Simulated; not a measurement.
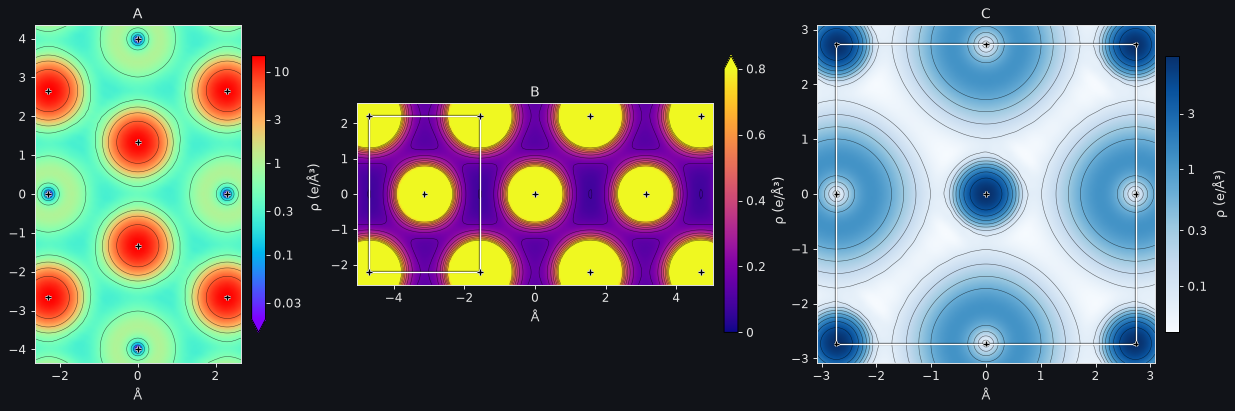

The valence charge density (pseudo) of 3 systems, each on a plane through atoms (crosses mark nuclei in the plane).

All numbers below come from DFT PBE, scalar-relativistic, plane waves, PAW.

System 1: LiBr, the (100) plane of the conventional cell. Space group Fm-3m; a structure generated by program, which may or may not match a known phase; changed on purpose from its base cell (volume × 0.97).

```cif
data_structure
_symmetry_space_group_name_H-M 'P 1'
_symmetry_Int_Tables_number 1
_cell_length_a 5.4557
_cell_length_b 5.4557
_cell_length_c 5.4557
_cell_angle_alpha 90.000
_cell_angle_beta 90.000
_cell_angle_gamma 90.000
_cell_volume 162.39
loop_
_atom_site_label
_atom_site_type_symbol
_atom_site_fract_x
_atom_site_fract_y
_atom_site_fract_z
_atom_site_occupancy
Li1 Li 0.50000 0.00000 0.00000 1
Li2 Li 0.00000 0.50000 0.00000 1
Li3 Li 0.00000 0.00000 0.50000 1
Li4 Li 0.50000 0.50000 0.50000 1
Br1 Br 0.00000 0.00000 0.00000 1
Br2 Br 0.50000 0.50000 0.00000 1
Br3 Br 0.50000 0.00000 0.50000 1
Br4 Br 0.00000 0.50000 0.50000 1
```

System 2: SnO, the (11̄0) plane of the conventional cell. Space group Pm-3m; a structure generated by program, which may or may not match a known phase.

```
Sn O
1.0
     3.13144    0.00000    0.00000
     0.00000    3.13144    0.00000
     0.00000    0.00000    3.13144
Sn O
1 1
Direct
  0.50000 0.50000 0.50000
  0.00000 0.00000 0.00000
```

System 3: Au₂S, the (001) plane of the conventional cell. Space group P6/mmm; a structure generated by program, which may or may not match a known phase.

Q: Match each panel to its system.

A: Panel A is system 3, Au₂S: the plane holds S and Au. Au–S (2.66 Å): ρ is about 0.36 e/Å³ halfway. Panel B is system 2, SnO: the plane holds Sn and O. Sn–O (2.71 Å): ρ is about 0.2 e/Å³ halfway. Panel C is system 1, LiBr: the plane holds Li and Br. Li–Br (2.73 Å): ρ at the midpoint is about 0.2 e/Å³.

Wall-clock times: PBE single point (2 atoms), 0.94 s; PBE cell relaxation (2 runs, 2 to 3 atoms), 8.7 to 28 s each. They ran on one thread of Arm Neoverse V2. Launch command of the longest: `dft run input.yaml --threads 1 --pin off --max-ram 2048MiB --backend cpu --events-out ev --progress --plain --runs-dir out`. This isn't a like-for-like benchmark. The hosts were shared, and the program was a development build.
